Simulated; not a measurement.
Single-point calculation, with input and output: SrPbTe2

- system: SrPbTe2 (4 atoms in the cell)
- method: DFT, HSE06, plane waves, PAW, no spin polarisation (unnamed code)

The structure was built on a prototype by a generator; it need not be a known phase. The geometry comes from this level: r2SCAN.

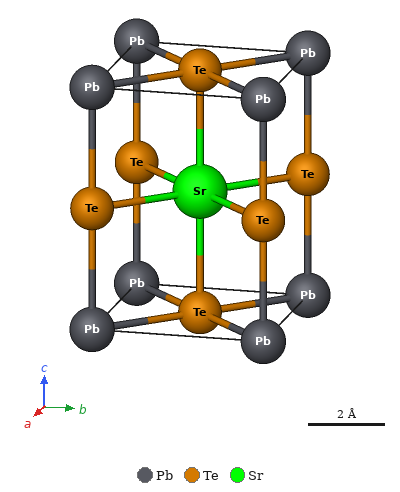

The input geometry (ball-and-stick view of the cell of the calculation, seen slightly off an axis).

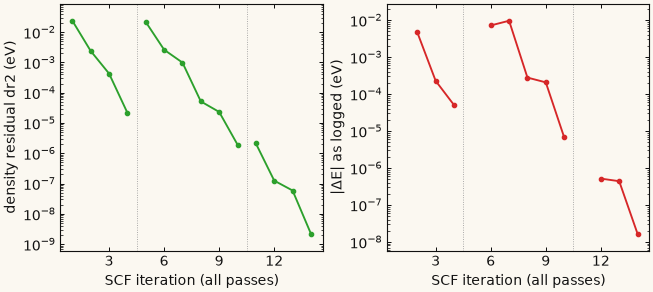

Convergence of the self-consistent field: density residual dr2 and size of the energy change against the SCF iteration. The run starts with a semilocal functional; after that each stretch between dotted lines is one SCF of the hybrid functional between two exact rebuilds of the exchange operator by the outer loop. Early passes are stopped at a loose threshold. The passes take 4, 6 and 4 iterations.

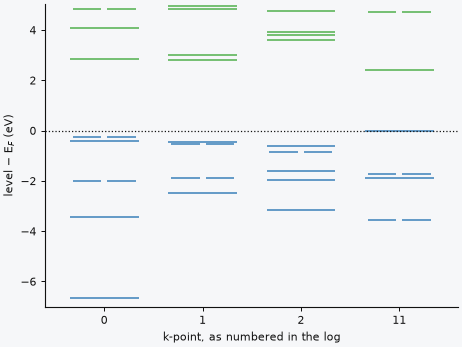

Kohn–Sham levels near the Fermi level (dotted) at the few k-points that the log prints; levels within 0.02 eV of each other stand side by side. Among these points the highest filled and lowest empty levels are 2.42 eV apart; the gap on the full mesh, 1.57 eV, has an edge at a point that isn't printed.

These pictures come from the run below.

Input file
```yaml
crystal:
  lattice:
    - [4.6799381256, 0.0, 0.0]
    - [0.0, 4.6799381256, 0.0]
    - [0.0, 0.0, 6.6492427163]
  atoms:
    - { symbol: Pb, position: [0.0, 0.0, 0.0] }
    - { symbol: Te, position: [0.0, 0.0, 0.5] }
    - { symbol: Sr, position: [0.5, 0.5, 0.5] }
    - { symbol: Te, position: [0.5, 0.5, 0.0] }
kpoints:
  mp_grid: { grid: [4, 4, 2] }
  band_path:
    path:
      - [0.0, 0.0, 0.0]
      - [0.0, 0.5, 0.0]
      - [0.5, 0.5, 0.0]
      - [0.0, 0.0, 0.5]
      - [0.0, 0.5, 0.5]
      - [0.5, 0.5, 0.5]
    npoints: 1
hamiltonian:
  xc: hse06
scf:
  occupations: { method: fixed }
  n_extra_bands: 5
output:
  forces: true
  stress: true
  eigenvalues: true
```

Command:
```bash
dft run input.yaml --threads 4 --pin off --max-ram 3686MiB --backend cpu --events-out ev --progress --plain --runs-dir out
```

Output
```
Warning: output.stress: scf.convergence.dr2_threshold = 1e-7 eV (the SCF's general default) is looser than the 4e-10 eV advised for a printed stress (1e-10 eV for each atom of the cell: 4). What an SCF threshold leaves in a stress goes as its square root, and in the free energy as the threshold itself, and one threshold admits the most on a small cell: of the crystals measured, under no hybrid functional and no lock of the moments, on runs that ended without the residual-converged pass, on stresses that held no estimate of that error, the worst erred by over 100 MPa in a component at 1e-7 eV an atom and by under 5 at 1e-10. Set scf.convergence.dr2_threshold to 4e-10 eV or tighter. The threshold is an SCF's pass mark: one that does not reach it within its budget of iterations ends unconverged, or closes short of it on a stop that the run arms, and scf.convergence.dr2_threshold's page says what that costs each kind of run
Warning: output.stress: scf.exx.energy_threshold = 1e-6 eV is looser than the 4e-8 eV advised for a stress under a hybrid functional (1e-8 eV for each atom of the cell: 4). Every SCF of the exchange loop can meet its threshold on dr2 while the loop round them stops early: no threshold on dr2 bounds what that leaves in the stress. Set scf.exx.energy_threshold to 4e-8 eV or tighter. The threshold is the loop's pass mark: a loop that does not reach it within its budget of cycles ends unconverged, and scf.exx.energy_threshold's page has the law
scf.n_extra_bands = 5 over 28 filled bands (N_el = 56.0): the run solves 33 bands
Engine: dft, aarch64-unknown-linux-gnu
Pseudopotentials: kind: paw
Pseudopotential: Pb, paw, valence charge 14, recommended cutoff 420 eV (normal), Pb.paw
Pseudopotential: Te, paw, valence charge 16, recommended cutoff 420 eV (normal), Te.paw
Pseudopotential: Sr, paw, valence charge 10, recommended cutoff 420 eV (normal), Sr.paw
Functional definition: HSE06
  parameter a = 0.25
  parameter omega = 0.11/bohr
  exchange = pbe_x - a*pbe_x_sr(omega) + a*exact_x_sr(omega)
  correlation = pbe_c
davidson cushion auto → on  (no smearing: the cushion is to keep the highest requested band from converging to the state above it; pin scf.eigensolver.cushion to override)
Crystal: 4 atoms, lattice volume = 145.631 Å³
Basis set: ecut = 420 eV, 2847 PW (Γ), exchange–correlation on 64×64×90 points (8 copies of the dense FFT grid, shifted against one another)
Bands: 33, of which v1, the nominal top of the filled ones, is band 28 counted from 1 (27 counted from 0)
Symmetry: 16 space group operations
Space group: P4/mmm (ITA 123), of the structure as read, at distance tolerance 5.3e-5 Å
k-points: 12 of 32
Non-local potential: Pb, projectors of the file, l = 0: 2, l = 1: 2, l = 2: 2, l = 3: 2
Non-local potential: Te, projectors of the file, l = 0: 2, l = 1: 2, l = 2: 2, l = 3: 2
Non-local potential: Sr, projectors of the file, l = 0: 3, l = 1: 2, l = 2: 2
PAW form: soft (Blöchl's): semilocal exchange-correlation on the pseudo side does not see the compensation charge
PAW frozen core: Pb, regenerated for the run's functional, and the local potential with it (the file was generated under x = pbe(κ = 0.804, μ = 0.2195149727645171), c = pbe(β = 0.06672455060314922))
PAW frozen core: Te, regenerated for the run's functional, and the local potential with it (the file was generated under x = pbe(κ = 0.804, μ = 0.2195149727645171), c = pbe(β = 0.06672455060314922))
PAW frozen core: Sr, regenerated for the run's functional, and the local potential with it (the file was generated under x = pbe(κ = 0.804, μ = 0.2195149727645171), c = pbe(β = 0.06672455060314922))
PAW one-centre angular grid: Pb, 590 points (default); XC on 64 Gauss nodes
PAW one-centre angular grid: Te, 590 points (default); XC on 64 Gauss nodes
PAW one-centre angular grid: Sr, 110 points (default); XC on 64 Gauss nodes
Initial density: superposition of atomic densities (neutral atoms: chi_scale 0, normalization atom), corrected by the library's trained network
Initial wavefunctions: pseudopotential atomic-orbital guess
Functional: x = pbe(κ = 0.804, μ = 0.2195149727645171), c = pbe(β = 0.06672455060314922), warm-up for x = pbe(κ = 0.804, μ = 0.2195149727645171) + 0.25 (exact − pbe) at short range (hse, ω = 0.20786987370883472 Å⁻¹), c = pbe(β = 0.06672455060314922); HSE06 as pw.x's `hse` composes it (authors' and Libxc's form: `xc: wpbeh`)
SCF iter   1: F=—  HF=-29414.542954 eV  |F-HF|=—  |Δ(HF+E_count)|=         —  Δρ=2.75e-3  dr2=2.38e-2  ethr=1.77e-3  ⟨swp⟩=13.0  Hψ=1814  notcnv=0
preconditioner: auto → none  [insulator: Δε(μ)=1.157 eV  Ē_g=13.415 eV  n_scr=36 (ndim 8)  ℏωp=17.9 eV  f_vac=0.010]
SCF iter   2: F=—  HF=-29414.538313 eV  |F-HF|=—  |Δ(HF+E_count)|=   4.64e-3  Δρ=1.20e-3  dr2=2.39e-3  ethr=4.25e-5  ⟨swp⟩=6.6  Hψ=1173  notcnv=0  defer=4
SCF iter   3: F=—  HF=-29414.538087 eV  |F-HF|=—  |Δ(HF+E_count)|=   2.27e-4  Δρ=5.70e-4  dr2=4.29e-4  ethr=4.26e-6  ⟨swp⟩=4.8  Hψ=1096  notcnv=0  defer=4
iter 4 solved again at ethr=3.98e-8 eV; its pass at ethr=7.66e-7 eV (dr2=2.23e-5 eV) is discarded
SCF iter   4: F=-29414.538131 eV  HF=-29414.538137 eV  |F-HF|=6.29e-6  |Δ(HF+E_count)|=   5.04e-5  Δρ=1.24e-4  dr2=2.17e-5  ethr=3.98e-8  ⟨swp⟩=4.5  Hψ=2094  notcnv=0  defer=3
SCF 1 stopped early in 4 iterations: F = -29414.538131 eV  dr2 = 2.17e-5
  greatest PAW one-centre occupation: 0.998 electrons in one spin orbital (limit 2), on the Te atom at site 3 (counted from 0), in its partial waves of l = 2
Initial density: handed on by an earlier stage of this run
Initial wavefunctions: those handed on with the density
Functional: x = pbe(κ = 0.804, μ = 0.2195149727645171) + 0.25 (exact − pbe) at short range (hse, ω = 0.20786987370883472 Å⁻¹), c = pbe(β = 0.06672455060314922); HSE06 as pw.x's `hse` composes it (authors' and Libxc's form: `xc: wpbeh`)
Exchange kernel: α = 0.2500, screened, ω = 0.2079 Å⁻¹, Wigner–Seitz truncation, v(0) = 1031.1098 eV·Å³, q-mesh 4×4×2, nearest image of the exchange supercell L = 13.30 Å, pair-density grid 24×24×30, without the augmentation charges, whose exchange is taken in its separable form by FFT convolution over the k-point mesh (sized by the pseudopotential files, 32×32×45 at the most), smooth part of the exact exchange by density-matrix convolution
Frozen-core exchange: fock
SCF iter   1: F=—  HF=-29429.999648 eV  |F-HF|=—  |Δ(HF+E_count)|=         —  Δρ=3.79e-3  dr2=2.17e-2  ethr=3.88e-7  ⟨swp⟩=9.2  Hψ=2291  notcnv=0
preconditioner: auto → none  [insulator: Δε(μ)=1.579 eV  Ē_g=8.581 eV  n_scr=36 (ndim 8)  ℏωp=13.1 eV  f_vac=0.010]
SCF iter   2: F=—  HF=-29429.992470 eV  |F-HF|=—  |Δ(HF+E_count)|=   7.18e-3  Δρ=1.38e-3  dr2=2.63e-3  ethr=3.88e-7  ⟨swp⟩=5.6  Hψ=1737  notcnv=0
SCF iter   3: F=—  HF=-29430.002076 eV  |F-HF|=—  |Δ(HF+E_count)|=   9.61e-3  Δρ=8.02e-4  dr2=9.88e-4  ethr=3.88e-7  ⟨swp⟩=5.2  Hψ=1540  notcnv=0
SCF iter   4: F=—  HF=-29430.001796 eV  |F-HF|=—  |Δ(HF+E_count)|=   2.79e-4  Δρ=1.83e-4  dr2=5.16e-5  ethr=3.88e-7  ⟨swp⟩=4.5  Hψ=1166  notcnv=0
SCF iter   5: F=—  HF=-29430.002003 eV  |F-HF|=—  |Δ(HF+E_count)|=   2.07e-4  Δρ=8.48e-5  dr2=2.32e-5  ethr=5.07e-8  ⟨swp⟩=5.0  Hψ=1201  notcnv=0
SCF iter   6: F=-29430.001995 eV  HF=-29430.001996 eV  |F-HF|=9.69e-7  |Δ(HF+E_count)|=   6.79e-6  Δρ=1.59e-5  dr2=1.93e-6  ethr=3.98e-8  ⟨swp⟩=3.9  Hψ=1048  notcnv=0
SCF 2 stopped early in 6 iterations: F = -29430.001995 eV  dr2 = 1.93e-6
hybrid outer 1: dexx = +1.145e-2 eV, tail = 1.08e-4 eV
Exchange kernel: α = 0.2500, screened, ω = 0.2079 Å⁻¹, Wigner–Seitz truncation, v(0) = 1031.1098 eV·Å³, q-mesh 4×4×2, nearest image of the exchange supercell L = 13.30 Å, pair-density grid 24×24×30, without the augmentation charges, whose exchange is taken in its separable form by FFT convolution over the k-point mesh (sized by the pseudopotential files, 32×32×45 at the most), smooth part of the exact exchange by density-matrix convolution
Frozen-core exchange: fock
SCF iter   1: F=—  HF=-29430.001890 eV  |F-HF|=—  |Δ(HF+E_count)|=         —  Δρ=3.26e-5  dr2=2.11e-6  ethr=9.60e-7  ⟨swp⟩=3.0  Hψ=890  notcnv=0
preconditioner: auto → none  [insulator: Δε(μ)=1.573 eV  Ē_g=8.554 eV  n_scr=36 (ndim 8)  ℏωp=13.1 eV  f_vac=0.010]
SCF iter   2: F=—  HF=-29430.001890 eV  |F-HF|=—  |Δ(HF+E_count)|=   5.16e-7  Δρ=1.10e-5  dr2=1.25e-7  ethr=3.59e-9  ⟨swp⟩=4.9  Hψ=1405  notcnv=0
SCF iter   3: F=—  HF=-29430.001891 eV  |F-HF|=—  |Δ(HF+E_count)|=   4.39e-7  Δρ=6.31e-6  dr2=5.90e-8  ethr=1.24e-10  ⟨swp⟩=5.6  Hψ=1269  notcnv=0  defer=3
SCF iter   4: F=-29430.001891 eV  HF=-29430.001891 eV  |F-HF|=2.55e-11  |Δ(HF+E_count)|=   1.66e-8  Δρ=2.03e-6  dr2=2.20e-9  ethr=1.01e-10  ⟨swp⟩=3.6  Hψ=1004  notcnv=0
SCF 3 converged in 4 iterations: F = -29430.001891 eV  dr2 = 2.20e-9
  Residual-converged pass: ⟨swp⟩=3.8  Hψ=1165  notcnv=0  max |occ|·‖R‖ = 2.4e-6 eV (tolerance 2.4e-6 eV)  dr2=2.23e-9  dr2_onsite=3.25e-10  max |Δocc| = 0.0e0
hybrid outer 2: dexx = +5.096e-7 eV, tail = 1.72e-8 eV, Δε = 2.41e-3 eV (about 6.56e-5 eV left of the loop's levels)
the search or the solves at the SCF's close seem to have found levels that the self-consistency loop had missed (the run counts 2). By its estimate they hold under 1e-12 electrons; where the run keeps them, the occupations were computed again with them
NSCF: frozen V_eff on 6 k-points
hybrid SCF converged: 2 outer / 10 inner (+4 warm-up), last move |dexx| = 5.10e-7 eV, tail = 1.72e-8 eV
Stability not checked: this state was not tested for a lower state beside it, because the functional holds exact exchange (a hybrid, or Hartree-Fock), whose exchange loop this test does not read (fock_operator; see scf.lower_state_search)
Free energy (F): -29430.001891 eV
Frozen-core exchange: fock
Harris-Foulkes:  -29430.001891 eV  (|F-HF|=2.55e-11)
Internal energy: -29430.001891 eV  (E = F + TS)
E sigma→0 (E₀):  -29430.001891 eV
Fermi energy:    6.772370 eV
--- Per-component energies (eV) ---
  E_band       = -818.571088
  E_kinetic    = 892.136796
  E_local      = -4615.535725  (includes V_loc(G=0)·N_el)
  E_nonlocal   = -71.161564
  E_hartree    = 2361.627865
  E_xc         = -515.168552
  E_vxc        = -403.409702  (∫ρ·V_xc dr)
  E_exx        = -145.137570  (= α·E_x^exact, valence–valence)
  E_paw        = -22423.934532  (= ΣΔE_a)
  E_vpaw       = -1053.582353  (= ΣTr[D̂ρ^β])
  E_aug_tail   = -0.000329  (compensation charges beyond the density's cutoff)
  E_ewald      = -4912.425760
  E_core_change = -0.402522  (= ΣΔE_core)
  E_smearing   = -0.000000  (= −TS)
  E_closure    = 0.000001  (closes the sum)
  Σ components = -29430.001891   (vs F -29430.001891, Δ=3.64e-12)
--- Forces (eV/Å), atoms counted from 1 ---
  atom   1  Pb     0.00000000     0.00000000     0.00000000
  atom   2  Te     0.00000000     0.00000000     0.00000000
  atom   3  Sr     0.00000000    -0.00000000     0.00000000
  atom   4  Te     0.00000000     0.00000000     0.00000000
  max |Σ_I F_I| component: 7.89e-31 eV/Å
--- Stress (GPa, compression-positive) ---
       -0.506904       0.000000       0.000000
        0.000000      -0.506904       0.000000
        0.000000       0.000000       1.981868
  P = ⅓ Tr σ = 0.3227 GPa (3.227 kbar)
--- Band table (eV; the first three rows and the last of 12) ---
  k-point 0: bands = ["-31.1827", "-31.1758", "-31.1118", "-31.1118", "-31.1022", "-30.7322", "-30.7083", "-30.7083", "-30.6900", "-30.6783", "-30.3805", "-11.6354", "-11.5845", "-11.5845", "-11.5737", "-11.5688", "-11.1892", "-11.1377", "-11.1377", "-5.1499", "-3.7260", "0.1001", "3.3141", "4.7625", "4.7625", "6.3464", "6.5096", "6.5096", "9.5968", "10.8303", "11.6235", "11.6235", "11.9884"]
  k-point 1: bands = ["-31.1827", "-31.1758", "-31.1118", "-31.1118", "-31.1010", "-30.7320", "-30.7083", "-30.7083", "-30.6900", "-30.6783", "-30.3819", "-11.6341", "-11.5852", "-11.5852", "-11.5737", "-11.5688", "-11.2002", "-11.1366", "-11.1366", "-4.8350", "-4.0400", "-0.2959", "4.3044", "4.8701", "4.8701", "6.2452", "6.2452", "6.3337", "9.5651", "9.7903", "11.5854", "11.7277", "12.0153"]
  k-point 2: bands = ["-31.1827", "-31.1756", "-31.1118", "-31.1118", "-31.1021", "-30.7306", "-30.7083", "-30.7083", "-30.6901", "-30.6781", "-30.3812", "-11.6316", "-11.5876", "-11.5843", "-11.5810", "-11.5635", "-11.1850", "-11.1824", "-11.1285", "-4.8156", "-3.6636", "-0.6816", "3.5923", "4.8179", "5.1455", "5.9347", "5.9374", "6.1628", "10.3594", "10.5757", "10.7057", "11.5391", "11.8731"]
  k-point 11: bands = ["-31.1829", "-31.1750", "-31.1118", "-31.1118", "-31.1007", "-30.7286", "-30.7084", "-30.7084", "-30.7005", "-30.6775", "-30.3706", "-11.6168", "-11.6143", "-11.5894", "-11.5894", "-11.5466", "-11.1897", "-11.1897", "-11.1813", "-3.7431", "-3.6763", "-1.4475", "3.2020", "3.2020", "4.8896", "5.0509", "5.0509", "6.7724", "9.1898", "11.4940", "11.4940", "12.1432", "13.1776"]
```

File bands.tsv
```
# k_distance	band_0	band_1	band_2	band_3	band_4	band_5	band_6	band_7	band_8	band_9	band_10	band_11	band_12	band_13	band_14	band_15	band_16	band_17	band_18	band_19	band_20	band_21	band_22	band_23	band_24	band_25	band_26	band_27	band_28	band_29	band_30	band_31	band_32
# fermi_ev = 6.772370
# lock_threshold_ev = 1e-6
# [0, 0, 0] at k_distance = 0.000000
# [0, 0.5, 0] at k_distance = 0.671289
# [0.5, 0.5, 0] at k_distance = 1.342579
# [0, 0, 0.5] at k_distance = 2.402999
# [0, 0.5, 0.5] at k_distance = 3.074288
# [0.5, 0.5, 0.5] at k_distance = 3.745577
# levels_relative_to = fermi_ev
# free_energy_ev = -29430.001891
# largest_residual_norms_ev = 1.085e-4 7.485e-5 7.198e-5 7.615e-5 1.019e-4 1.457e-4 1.005e-4 1.086e-4 1.400e-4 9.034e-5 4.846e-4 1.919e-4 2.653e-4 2.090e-4 2.261e-4 2.205e-4 3.120e-4 2.779e-4 3.832e-4 5.348e-4 4.296e-4 4.297e-4 1.514e-3 2.063e-3 2.069e-3 1.650e-3 1.194e-3 1.401e-3 1.416e-3 1.490e-3 1.301e-3 1.244e-3 2.356e-3
0.000000	-37.955055	-37.948192	-37.884122	-37.884122	-37.874569	-37.504550	-37.480653	-37.480653	-37.462374	-37.450689	-37.152830	-18.407756	-18.356886	-18.356886	-18.346033	-18.341145	-17.961586	-17.910117	-17.910117	-11.922276	-10.498387	-6.672275	-3.458275	-2.009841	-2.009841	-0.426016	-0.262786	-0.262786	2.824451	4.057961	4.851120	4.851120	5.216056
0.671289	-37.955043	-37.947815	-37.884190	-37.884130	-37.874403	-37.501281	-37.480718	-37.480649	-37.462480	-37.450283	-37.154353	-18.400748	-18.363045	-18.360629	-18.356504	-18.330201	-17.998038	-17.953096	-17.891608	-10.949471	-10.654867	-8.123867	-2.749768	-2.653832	-1.414122	-1.326392	-0.598461	-0.046796	2.008024	2.395059	5.111060	5.439635	5.451496
1.342579	-37.955279	-37.947400	-37.884167	-37.884167	-37.874351	-37.501133	-37.480730	-37.480730	-37.472819	-37.449903	-37.141522	-18.390683	-18.382240	-18.360407	-18.360407	-18.318981	-17.964047	-17.964047	-17.950475	-10.680034	-10.566984	-7.576969	-3.696455	-3.696455	-2.330062	-1.290741	-1.290741	-1.110157	3.029097	3.029097	4.712728	6.073514	6.181560
2.402999	-37.955055	-37.948194	-37.884125	-37.884125	-37.873347	-37.504391	-37.480674	-37.480674	-37.462379	-37.450695	-37.154272	-18.406428	-18.357603	-18.357603	-18.346029	-18.341140	-17.972549	-17.909020	-17.909020	-11.607358	-10.812342	-7.068261	-2.467974	-1.902303	-1.902303	-0.527177	-0.527177	-0.438650	2.792750	3.017900	4.813078	4.955373	5.242951
3.074288	-37.955026	-37.947802	-37.884197	-37.884135	-37.873174	-37.501091	-37.480745	-37.480674	-37.462467	-37.450276	-37.155813	-18.397281	-18.361829	-18.360391	-18.356778	-18.329971	-17.999350	-17.964282	-17.891342	-10.829079	-10.410127	-8.831672	-3.119523	-1.371495	-1.205895	-0.667984	-0.545208	-0.004745	1.572909	1.791125	1.987729	5.507228	6.347158
3.745577	-37.955275	-37.947386	-37.884175	-37.884175	-37.873102	-37.500935	-37.480763	-37.480763	-37.472893	-37.449893	-37.142930	-18.389143	-18.386655	-18.361762	-18.361762	-18.318975	-17.962095	-17.962095	-17.953649	-10.515458	-10.448716	-8.219912	-3.570355	-3.570355	-1.882745	-1.721504	-1.721504	0.000000	2.417477	4.721669	4.721669	5.370859	6.405266
```

Summary

- outcome: converged
- space group (tolerance 0.01 Å): P4/mmm (123)
- electrons treated: 56
- free energy: −29430.0019 eV
- Fermi energy: 6.772 eV
- gap on the k-point mesh: 1.57 eV
- pressure: 0.32 GPa
- largest force (length of the vector): under 0.001 eV/Å
- hardware: 4 threads of Arm Neoverse N1, 90 GiB of memory available, shared host
- wall time: 86 s (CPU time 5.1 min)
- peak memory: 2 GiB

Notes

The program warns: the exchange loop's threshold is looser than advised for the stress; the SCF threshold is looser than advised for the printed stress. Spin–orbit coupling is left out, which matters for Pb.
